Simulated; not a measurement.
This input was run:

```
crystal:
  lattice:
    - [0.0, 2.7267765455, 2.7267765455]
    - [2.7131426627, 0.0, 2.7267765455]
    - [2.7131426627, 2.7267765455, 0.0]
  atoms:
    - { symbol: Cd, position: [0.0, 0.0, 0.0] }
    - { symbol: S, position: [0.5, 0.5, 0.5] }
kpoints:
  mp_grid: { grid: [8, 8, 8] }
  band_path:
    path:
      - [0.0, 0.0, 0.0]
      - [0.5, 0.0, 0.5]
      - [0.625, 0.25, 0.625]
      - [0.375, 0.375, 0.75]
      - [0.5, 0.5, 0.5]
      - [0.5, 0.25, 0.75]
    npoints: 1
hamiltonian:
  xc: r2scan
scf:
  occupations: { method: fixed }
  n_extra_bands: 4
output:
  forces: true
  stress: true
  eigenvalues: true
```

Predict the main features of the density of states.

There is a gap; over the k points computed it is 0.72 eV (indirect; the smallest direct gap is 2.41 eV). The upper group of valence states starts about 5.0 eV under the valence-band top (which lies at −0.4 eV on this axis), with a gap beneath it; it holds about 6 electrons a cell.

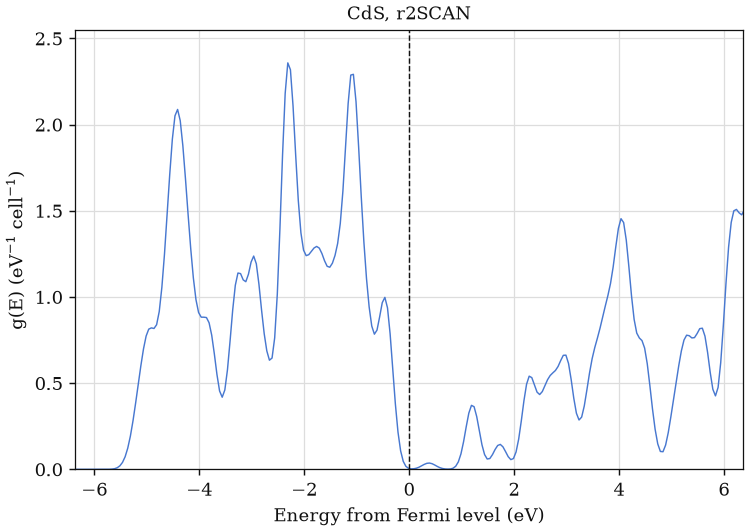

Density of states. Energies are counted from the Fermi level, put mid-gap where there is a gap. The curve is built from the levels of the k mesh with Gaussians 0.3 eV wide, which also blur the band edges.

Cost: the r2SCAN single point behind this (2 atoms in its input) took 5.3 s (wall time) on 2 threads (processor not recorded). The program was a development build.
